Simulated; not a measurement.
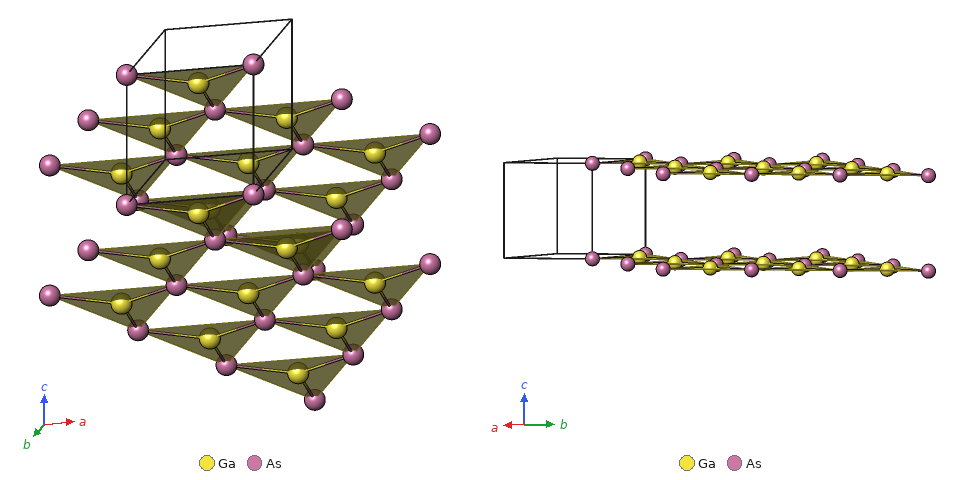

Polyhedra are drawn about Ga (bonds: As–Ga below 2.6 Å); other atoms are plain spheres. Two views of the same piece.

GaAs (space group P-6m2, No. 187). Coordinates: coordinates from a relaxation with the program, DFT PBE+D3(BJ), scalar-relativistic, plane waves, PAW; the starting structure was generated, so it need not be a known form of this composition.

Q: What figure surrounds each Ga atom, and what does it share with the other drawn polyhedra?

A: Ga: GaAs3 triangle, sharing corners with six neighbours.

Q: How do these polyhedra hang together as a whole?

A: They form layers of corner-sharing triangles parallel to (001).

Q: How far apart are the centres of linked polyhedra?

A: Centre to centre across a shared corner: 4.07 Å.

The PBE+D3(BJ) cell relaxation behind this (2 atoms in its input) took 19 min on one thread of Arm Neoverse N1, with a peak memory of 0.67 GiB. The host was shared with other jobs. The program was a development build.
